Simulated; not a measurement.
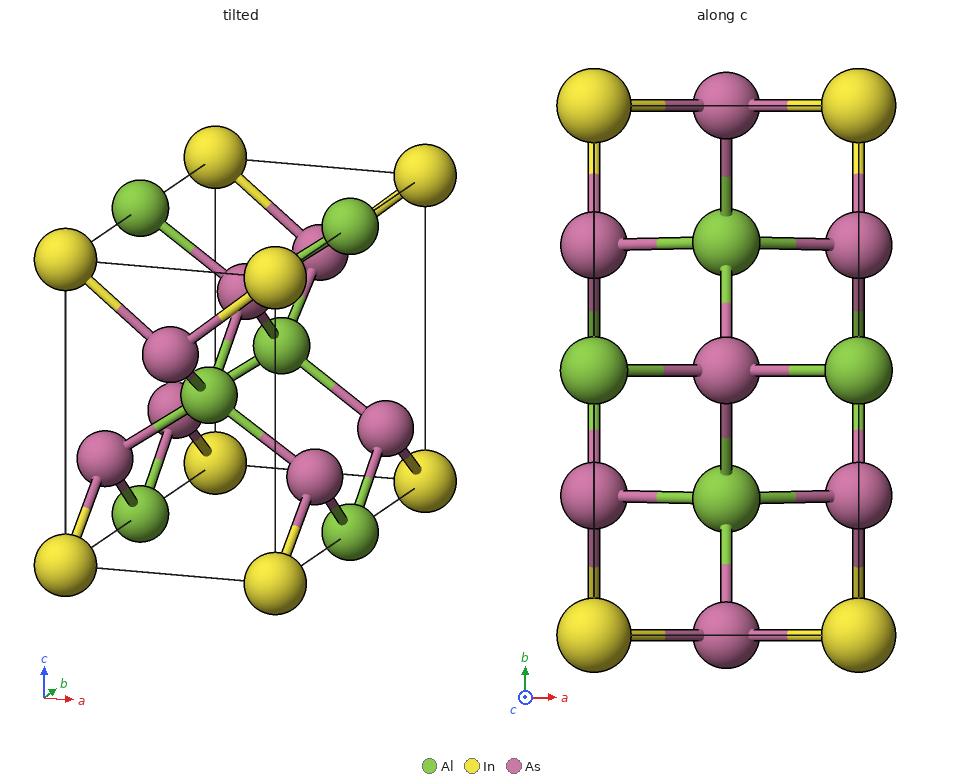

Ball-and-stick representation of a periodic structure, projected slightly off an axis and along the c axis. Lines trace the edges of the conventional unit cell. Cell: a = 4.12 Å, b = 8.25 Å, c = 5.84 Å, α = 90.00°, β = 90.00°, γ = 90.00°.

Source of the structure: a structure type filled with these elements by a generator (whether the compound takes this form wasn't checked). Earlier steps of the study may have refined or changed the cell and positions. It was the input of a calculation with the program.

> Characterise what is shown.

Composition: Al3InAs4. Its lattice is primitive orthorhombic, its space group Pmm2 (No. 25). The cell has 8 atoms, namely 3 Al, 1 In, 4 As. Each Al is bonded to four As in a tetrahedral arrangement at about 2.5 Å. Each In atom has four As in a tetrahedral arrangement at about 2.6 Å around it. As takes three kinds of site: 2g with three Al and one In in a distorted tetrahedral arrangement (about 2.5 Å to Al, 2.7 Å to In); 1c with two Al and two In in a distorted tetrahedral arrangement (about 2.5 Å to Al, 2.6 Å to In); 1d with four Al in a tetrahedral arrangement at about 2.5 Å. The bonds build a three-dimensional framework.

Level of theory: DFT PBE, scalar-relativistic, plane waves, PAW. Settings were cutoff 420 eV, an 8×4×6 k-point mesh, Gaussian smearing of 0.02 eV, no spin polarisation.

> How large a gap does the method give, if there is one?

A semiconductor at this level, with a gap of 1.03 eV, direct.

> What net charge does each kind of atom have (Bader)?

Al +1.93 e; In +0.75 e; As -1.92 to -1.35 e.

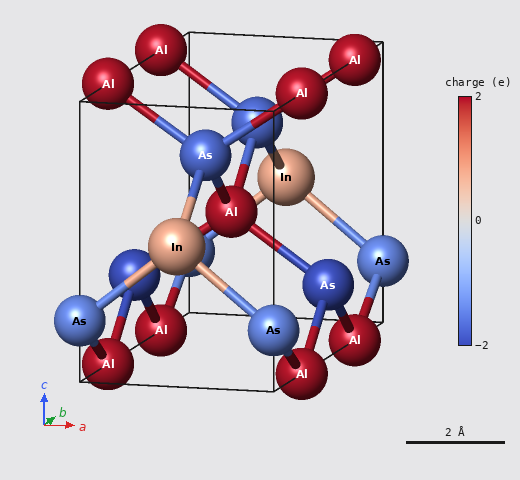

The atoms coloured by those charges. The run's cell of 8 atoms is drawn, so axes and origin can differ from the first picture.

> Can this geometry be taken as optimised?

Yes. The largest force is 0.01 eV/Å. The pressure is 0.0 GPa, close to zero.

Time and hardware: the PBE single point behind this (8 atoms in its input) took 6.5 min (wall time) on one thread of Intel Xeon Platinum 8259CL (Skylake/Cascade Lake), with a peak memory of 1.4 GiB. Launch command: `dft run input.yaml --threads 1 --pin off --max-ram 2560MiB --backend cpu --events-out ev --progress --plain --runs-dir out`. The host was shared with other jobs. The program was a development build.
